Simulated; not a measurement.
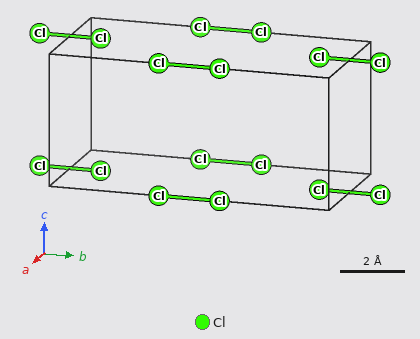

*The structure as given in the input (ball-and-stick view of the cell 2 times as large as that of the calculation, set on its symmetry axes, seen slightly off an axis). An atom can appear more than once, as a periodic image.*

**Run report: Cl, band-structure calculation**

- system: Cl (Cmmm, 2 atoms in the cell)
- method: DFT PBE, scalar-relativistic, plane waves, PAW, no spin polarisation

The structure was made by a generator, so it may or may not be a known phase.

## The input
```yaml
crystal:
  lattice:
    - [2.1901427851, -4.6193407658, 0.0]
    - [2.1901427851, 4.6193407658, 0.0]
    - [0.0, 0.0, 4.333554601]
  atoms:
    - { symbol: Cl, position: [0.6089612639, 0.3910387361, 0.0] }
    - { symbol: Cl, position: [0.3910387361, 0.6089612639, 0.0] }
basis:
  ecutwfc: 420
kpoints:
  mp_grid: { grid: [8, 8, 6] }
  band_path:
    path:
      - [[0.0, 0.0, 0.0], [-0.5, 0.5, 0.0], [-0.30619852, 0.69380148, 0.0]]
      - [[0.30619852, 0.30619852, 0.0], [0.0, 0.0, 0.0], [0.0, 0.0, 0.5], [0.30619852, 0.30619852, 0.5]]
      - [[-0.30619852, 0.69380148, 0.5], [-0.5, 0.5, 0.5], [-0.5, 0.5, 0.0]]
      - [[0.0, 0.0, 0.0], [0.0, 0.5, 0.0], [0.0, 0.5, 0.5], [0.0, 0.0, 0.5], [-0.5, 0.5, 0.5]]
    npoints: 14
hamiltonian:
  xc: pbe
scf:
  occupations: { method: gaussian, width: 0.02 }
  n_extra_bands: 6
output:
  forces: true
  stress: true
  eigenvalues: true
  populations: true
  dos: { projected: true, de: 0.02, nscf_kmesh: { grid: [12, 12, 9] } }
  bader: true
  write_density: true
  write_potential: true
  elf: true
  volumetric_format: npy
```

Hardware: 1 thread of Intel Xeon @ 2.50GHz (Skylake/Cascade Lake), 189 GiB of memory available, shared host.

Command:
```bash
dft run input.yaml --threads 1 --pin off --max-ram 2560MiB --backend cpu --events-out ev --progress --plain --runs-dir out
```

## Log
```
scf.n_extra_bands = 6 over 7 filled bands (N_el = 14.0): the run solves 13 bands
Engine: dft, x86_64-unknown-linux-gnu
Pseudopotentials: kind: paw
Pseudopotential: Cl, paw, valence charge 7, recommended cutoff 420 eV (normal), Cl.paw
Functional definition: PBE
  parameter kappa = 0.804
  parameter beta = 0.06672455060314922
  exchange = pbe_x(kappa = kappa, mu = beta*pi^2/3)
  correlation = pbe_c(beta = beta)
Crystal: 2 atoms, lattice volume = 87.685 Å³
Basis set: ecut = 420 eV, 1743 PW (Γ), exchange–correlation on 72×72×60 points (8 copies of the dense FFT grid, shifted against one another)
Bands: 13, of which v1, the nominal top of the filled ones, is band 7 counted from 1 (6 counted from 0)
Symmetry: 8 space group operations
Space group: Cmmm (ITA 65), of the structure as read, at distance tolerance 4.4e-5 Å
k-points: 84 of 384
Non-local potential: Cl, projectors of the file, l = 0: 2, l = 1: 2, l = 2: 2
PAW form: soft (Blöchl's): semilocal exchange-correlation on the pseudo side does not see the compensation charge
PAW one-centre angular grid: Cl, 110 points (default); XC on 64 Gauss nodes
Initial density: superposition of atomic densities (neutral atoms: chi_scale 0, normalization atom), corrected by the library's trained network
Initial wavefunctions: pseudopotential atomic-orbital guess
Functional: x = pbe(κ = 0.804, μ = 0.2195149727645171), c = pbe(β = 0.06672455060314922)
SCF iter   1: F=—  HF=-2158.958103 eV  |F-HF|=—  |Δ(HF+E_count)|=         —  Δρ=1.46e-3  dr2=1.96e-3  ethr=1.77e-3  ⟨swp⟩=6.3  Hψ=7695  notcnv=0  defer=1
preconditioner: auto → none  [insulator: Δε(μ)=1.805 eV  Ē_g=14.226 eV  σ=0.020 eV  W_gap=1.00  n_scr=12 (ndim 8)  ℏωp=14.8 eV  f_vac=0.313  D(μ)=0.00/eV (n_scr^D=0)  ε∞_Penn≈2.1]
SCF iter   2: F=—  HF=-2158.957792 eV  |F-HF|=—  |Δ(HF+E_count)|=   3.11e-4  Δρ=6.51e-4  dr2=2.26e-4  ethr=1.40e-5  ⟨swp⟩=2.1  Hψ=2613  notcnv=0  defer=138
SCF iter   3: F=—  HF=-2158.957688 eV  |F-HF|=—  |Δ(HF+E_count)|=   1.04e-4  Δρ=2.90e-4  dr2=5.69e-5  ethr=1.61e-6  ⟨swp⟩=2.0  Hψ=1669  notcnv=0  defer=138
SCF iter   4: F=—  HF=-2158.957614 eV  |F-HF|=—  |Δ(HF+E_count)|=   7.44e-5  Δρ=1.16e-4  dr2=4.24e-6  ethr=4.06e-7  ⟨swp⟩=2.0  Hψ=1429  notcnv=0  defer=138
SCF iter   5: F=—  HF=-2158.957607 eV  |F-HF|=—  |Δ(HF+E_count)|=   6.82e-6  Δρ=2.07e-5  dr2=1.57e-7  ethr=3.03e-8  ⟨swp⟩=2.2  Hψ=1560  notcnv=0  defer=138
SCF iter   6: F=-2158.957607 eV  HF=-2158.957607 eV  |F-HF|=3.50e-9  |Δ(HF+E_count)|=   9.07e-8  Δρ=3.45e-6  dr2=2.85e-9  ethr=7.14e-10  ⟨swp⟩=12.0  Hψ=7487  notcnv=0
SCF 1 converged in 6 iterations: F = -2158.957607 eV  dr2 = 2.85e-9
  greatest PAW one-centre occupation: 0.912 electrons in one spin orbital (limit 2), on the Cl atom at site 1 (counted from 0), in its partial waves of l = 0
```

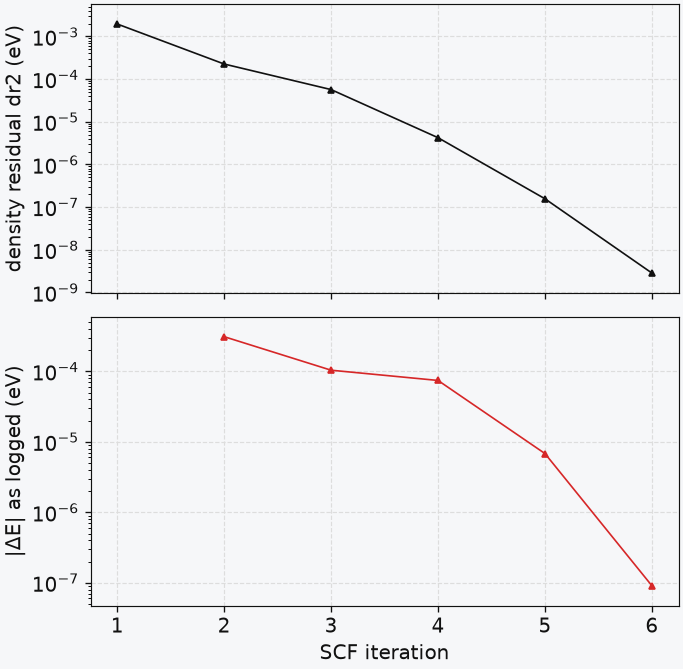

*Convergence of the self-consistent field: density residual dr2 and size of the energy change against the SCF iteration.*

The residual falls at every step.

```
NSCF: frozen V_eff on 158 k-points
NSCF: frozen V_eff on 215 k-points
WARN: The input density's exchange-correlation potential varies sharply where the density is thin. Do not read a vacuum level from v_tot or v_xc, or from such a field of the output density. On a cell that repeats whose density bears no net charge and no dipole along the vacuum's axis use v_es (v_loc + v_h of the components); under efield.dipole_correction with no amplitude use v_es + v_field, which holds any external_charges[].barrier, or the levels of the report's work_function block, which leave it out; under a non-zero efield.amplitude the vacuum is tilted and has no level; on a cell that repeats and bears such a dipole with no correction it is tilted too, and efield.dipole_correction with no amplitude gives each side of its ramp a level where efield: is served; in a cell that repeats whose density bears a net charge (total_charge, or a fill off its count) it is curved and has none; of a slab under crystal.periodic whose density bears no net charge use v_es, which has a level on each side, short of where the two are joined; of another it falls or rises all the way out and has none; of a slab beside external_charges read slab_vacuum_level instead, which it has where they leave it neutral. The grid or the basis barely resolves most such structure, and the values can differ between equally converged runs; as a rule a tighter scf.convergence.dr2_threshold does not remove it. Where the density itself ripples (under the LDA too) a higher basis.ecutwfc lessens it. The files hold the spikes' plane waves up to the density's cutoff. Files: v_tot and the like, and their columns of v_z.tsv (output.write_potential); v_xc and the like, and their columns of v_comp_z.tsv (output.write_potential_components); where files of the output density stand in their place, no point of their own thin density is over the threshold below, and this is of outcome.potential() and, of a run that writes arrays (npy), the arrays of these names. Measured: with its Gaussian average of σ = 0.25 Å subtracted twice, the exchange-correlation potential is over 0.1 eV at 181 of the grid points where the equally averaged density (valence and model cores) is under 1e-3 e/Å³, and 1.65 eV at the most among them, at an averaged density of 7.2e-4 e/Å³. See output.write_potential in the manual, Limitations
SCF converged after 6 iterations
Free energy (F): -2158.957607 eV
Harris-Foulkes:  -2158.957607 eV  (|F-HF|=3.50e-9)
Internal energy: -2158.957607 eV  (E = F + TS)
E sigma→0 (E₀):  -2158.957607 eV
Fermi energy:    -1.040283 eV
--- Per-component energies (eV) ---
  E_band       = -110.277450
  E_kinetic    = 318.967215
  E_local      = -768.494372  (includes V_loc(G=0)·N_el)
  E_nonlocal   = 57.303022
  E_hartree    = 258.011809
  E_xc         = -211.980949
  E_vxc        = -240.916319  (∫ρ·V_xc dr)
  E_paw        = -1317.982142  (= ΣΔE_a)
  E_vpaw       = 6.839642  (= ΣTr[D̂ρ^β])
  E_aug_tail   = 0.000184  (compensation charges beyond the density's cutoff)
  E_ewald      = -494.782373
  E_smearing   = -0.000000  (= −TS)
  E_closure    = -0.000000  (closes the sum)
  Σ components = -2158.957607   (vs F -2158.957607, Δ=0.00e0)
--- Forces (eV/Å), atoms counted from 1 ---
  atom   1  Cl    -0.00000000    -0.00083199     0.00000000
  atom   2  Cl     0.00000000     0.00083199    -0.00000000
  max |Σ_I F_I| component: 1.08e-19 eV/Å
--- Stress (GPa, compression-positive) ---
       -0.010552      -0.000000      -0.000000
       -0.000000      -0.005225       0.000000
       -0.000000       0.000000       0.021095
  P = ⅓ Tr σ = 0.0018 GPa (0.018 kbar)
--- Band table (eV; the first three rows and the last of 84) ---
  k-point 0: bands = ["-18.6318", "-14.2917", "-7.5608", "-4.9110", "-4.6933", "-2.7639", "-2.0992", "1.0801", "3.6738", "7.1023", "8.5772", "8.9946", "9.1803"]
  k-point 1: bands = ["-18.6259", "-14.2859", "-7.5502", "-5.0323", "-4.6842", "-2.7533", "-2.1711", "1.0886", "4.0476", "7.1448", "7.9891", "9.1576", "9.8260"]
  k-point 2: bands = ["-18.6141", "-14.2743", "-7.5285", "-5.2598", "-4.6659", "-2.7321", "-2.3100", "1.1055", "4.9278", "6.6921", "7.9808", "9.5641", "9.6988"]
  k-point 83: bands = ["-18.4914", "-14.6830", "-6.5548", "-5.1141", "-5.0478", "-2.9030", "-1.9418", "-0.0502", "5.6071", "7.2861", "7.3092", "8.2673", "8.3059"]
--- Löwdin populations: 2 sites ---
  site symbol       q [e]
     0     Cl      6.9546
     1     Cl      6.9546
  spilling = 0.006489 (of n_electrons = 14.000000)
--- Bader charges: 2 sites ---
  site symbol  charge [e]  shift [e]
     0     Cl      0.0000     0.0000
     1     Cl      0.0000     0.0000
  estimated error of the sums over rays = 4.8e-5 e
```

## File populations.tsv
```
# site	symbol	l	j	q
# orbitals = lowdin
# n_electrons = 14.000000
# spilling = 0.006489
0	Cl	0_3S	-	1.938831
0	Cl	1_3P	-	5.015749
1	Cl	0_3S	-	1.938831
1	Cl	1_3P	-	5.015749
```

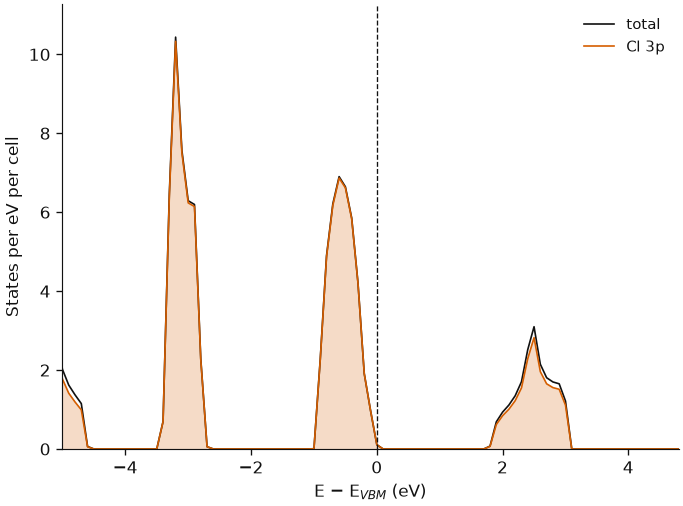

*Density of states (projected on Löwdin-orthogonalised atomic shells), with energies from the valence-band top.*

There is a gap of 1.80 eV on the k-point mesh.

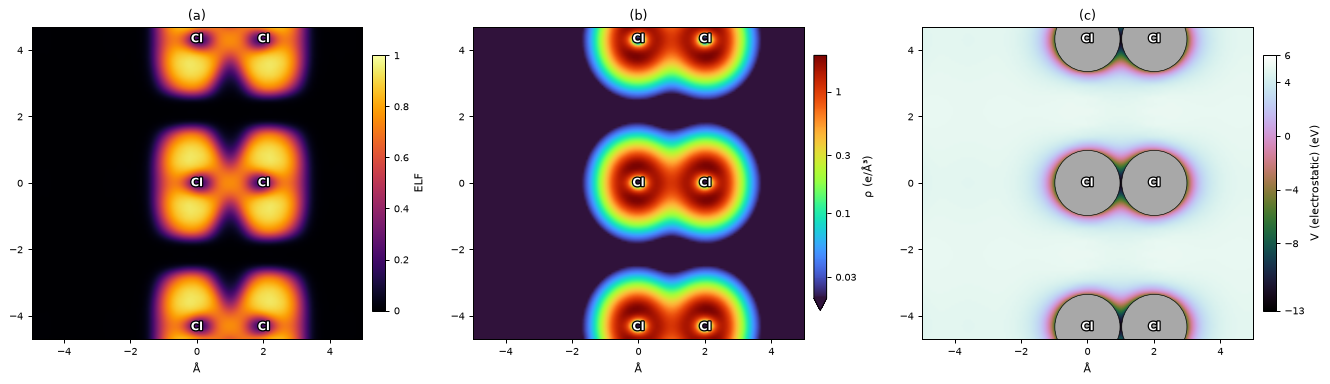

*(a) electron localisation function; (b) valence pseudo-density; (c) electrostatic potential (local pseudopotential plus Hartree) felt by an electron on the (100) plane of the conventional cell. Grey discs, where drawn, cover atomic cores.*

Cl–Cl (2.01 Å): ρ is about 1.1 e/Å³ halfway; the ELF peaks at about 0.75 between the atoms, which marks localised, shared-pair bonding. The density dies away to nearly zero in the voids. Outside the cores the potential energy rises away from the atoms and is highest about 2.2 Å from the nearest atoms; outside the discs it spans about 17 eV, and its zero is arbitrary. The plotted fields are those of the smooth pseudo-waves, so they aren't physical inside the PAW spheres.

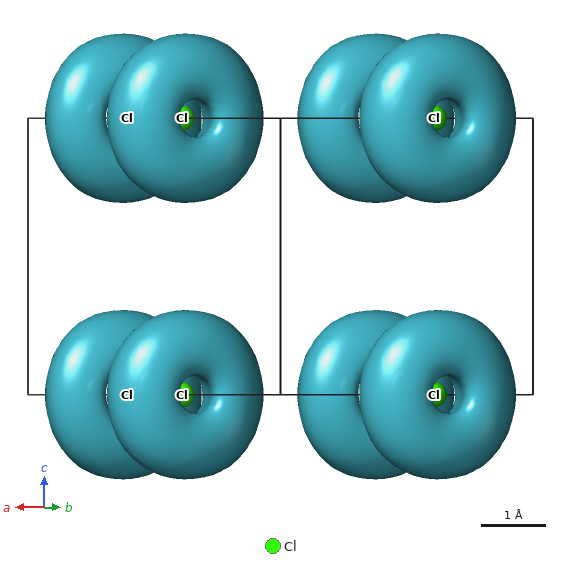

*Isosurface of the electron localisation function at 0.8 (cyan), seen along [110]. Core shells and regions of very low density are left out. Sticks mark near contacts. The outline is the cell set on symmetry axes.*

Values along some short contacts:

## Summary

| quantity | value |
| --- | --- |
| outcome | converged |
| space group (tolerance 0.01 Å) | Cmmm (65) |
| electrons treated | 14 |
| free energy | −2158.9576 eV |
| Fermi energy | −1.040 eV |
| gap on the k-point mesh | 1.80 eV |
| gap on the band path | 1.80 eV |
| pressure | 0.00 GPa |
| largest force (length of the vector) | 0.001 eV/Å |
| wall time | 59 s |
| peak memory | 0.43 GiB |

## Notes

The program warns: the exchange-correlation potential is rough where the density is thin.
